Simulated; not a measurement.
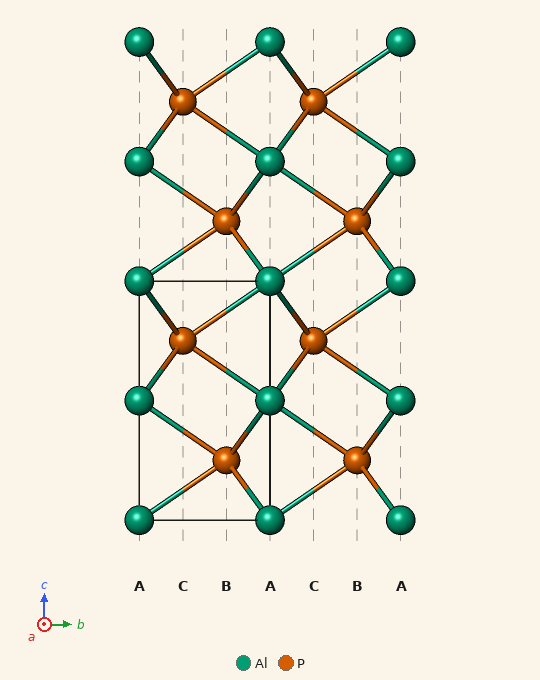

Projection along an edge of the hexagonal mesh, stacking direction c upwards. The dashed lines mark the three columns A (0, 0), B (1/3, 2/3) and C (2/3, 1/3). The sequence starts with the first layer at or above the cell's origin.

AlP: the input geometry of an electronic-structure calculation (not necessarily at equilibrium); the starting structure was generated, so it need not be a known form of this composition.

> List the layers of one repeat.

Al(A) – P(B) – Al(A) – P(C) (four layers in 5.70 Å).

> How are the P layers alone stacked?

P layers alone: BC, the hexagonal close-packed type.

> Which positions between or in the P layers do the other atoms fill?

Al: two octahedral sites (per hexagonal cell).

Cost: a run of the PBEsol single point behind this (4 atoms in its input) took 1.2 s of wall time on 4 threads of Arm Neoverse N1, with a peak memory of 0.34 GiB. The host was shared, so the time is rough. The program was a development build.
